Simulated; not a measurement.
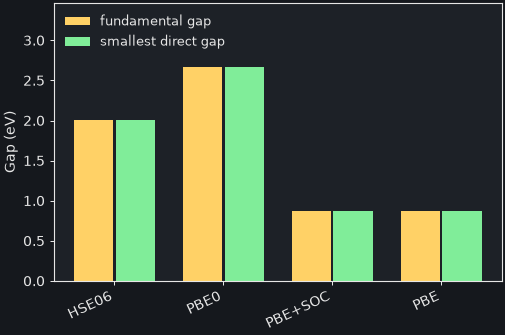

Gaps of InGa3N4, space group Cm, 8 atoms in the cell, at several levels of theory on one cell (plane waves and PAW; edges over the mesh and the special points).

### How does the gap depend on the level, and does its kind change?

In rising order: PBE 0.87 eV, PBE+SOC 0.87 eV, HSE06 2.00 eV and PBE0 2.66 eV. It is direct at every level.

Time and hardware: 4 timed runs behind this took 32 s to 11 min of wall time each, on 4 threads of Intel Xeon at 2.5 GHz (Skylake/Cascade Lake). Shared hosts; development build.
